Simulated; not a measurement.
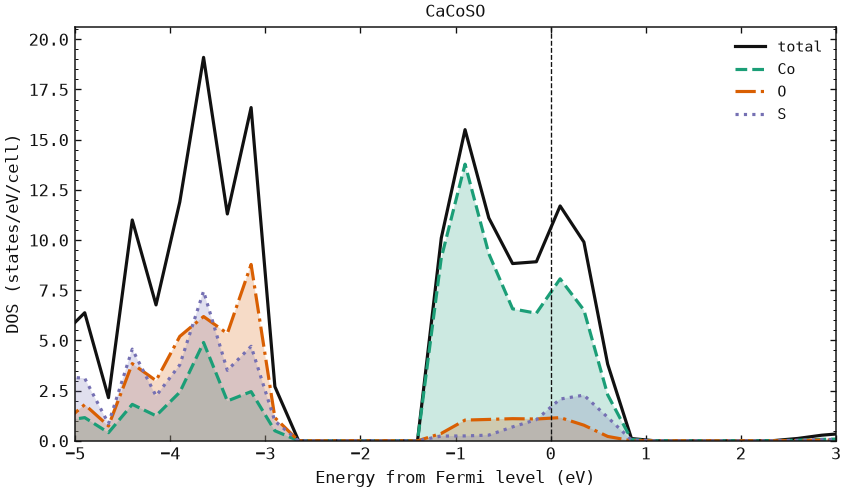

Simulated data, not a measurement (program: the program).

Density of states. Energies are counted from the Fermi level. The partial curves are projected on Löwdin-orthogonalised atomic shells.

Input of the run:

```
crystal:
  lattice:
    - [1.875991, 3.249311, 0.0]
    - [-1.875991, 3.249311, 0.0]
    - [0.0, 0.0, 11.349248]
  atoms:
    - { symbol: Co, position: [0.0, 0.0, 0.44016] }
    - { symbol: Co, position: [0.0, 0.0, 0.94016] }
    - { symbol: Ca, position: [0.33333, 0.33334, 0.70707] }
    - { symbol: Ca, position: [0.66667, 0.66666, 0.20707] }
    - { symbol: S, position: [0.66667, 0.66666, 0.52821] }
    - { symbol: S, position: [0.33333, 0.33334, 0.02821] }
    - { symbol: O, position: [0.0, 0.0, 0.2756] }
    - { symbol: O, position: [0.0, 0.0, 0.7756] }
  symmetry: { tolerance: 0.0003 }
kpoints:
  mp_grid: { grid: [10, 10, 3], shift: [0, 0, 0] }
  band_path:
    path:
      - [0.0, 0.0, 0.0]
      - [0.5, 0.0, 0.0]
      - [0.66666667, 0.33333333, 0.0]
      - [0.0, 0.0, 0.0]
      - [0.0, 0.0, 0.5]
      - [0.5, 0.0, 0.5]
      - [0.66666667, 0.33333333, 0.5]
      - [0.0, 0.0, 0.5]
      - [0.5, 0.0, 0.5]
      - [0.5, 0.0, 0.0]
      - [0.66666667, 0.33333333, 0.5]
    npoints: 6
magnetization:
  spin_polarized: false
scf:
  occupations: { method: fermi_dirac }
  lower_state_search: "off"
  max_iter: 200
hamiltonian:
  pseudopotentials: { kind: paw }
  xc: pbe
basis:
  ecutwfc: 420
  fft_grid_basis: typed
output:
  forces: true
  stress: true
  eigenvalues: true
  bader: true
  populations: true
  elf: true
  write_potential: true
  volumetric_format: npy
  dos:
    e_range: [-12, 8]
    de: 0.05
    projected: { site_lists: { Ca: [Ca], Co: [Co], O: [O], S: [S] } }
checkpoint:
  read: saved_state
```

**Metal or insulator, and how many states lie at the Fermi level?**

It is a metal. The density of states at the Fermi level is about 10 per eV and cell (mean within 0.25 eV), or 1.3 per atom.

**What carries the states at the Fermi level?**

By projected weight, the states within 0.3 eV of the Fermi level are Co (75 %) and S (15 %).

The run has no spin polarisation, so a magnetic state may lie lower. The structure was built from a prototype or by substitution, so it need not be a known phase. The atoms aren't at rest in this cell (largest force 1.7 eV/Å), so the relaxed material can differ. The cell is at −8 GPa in this functional.

The run behind this (8 atoms in its input) took 1.8 min of wall time on one thread (processor not recorded). The program was a development build.
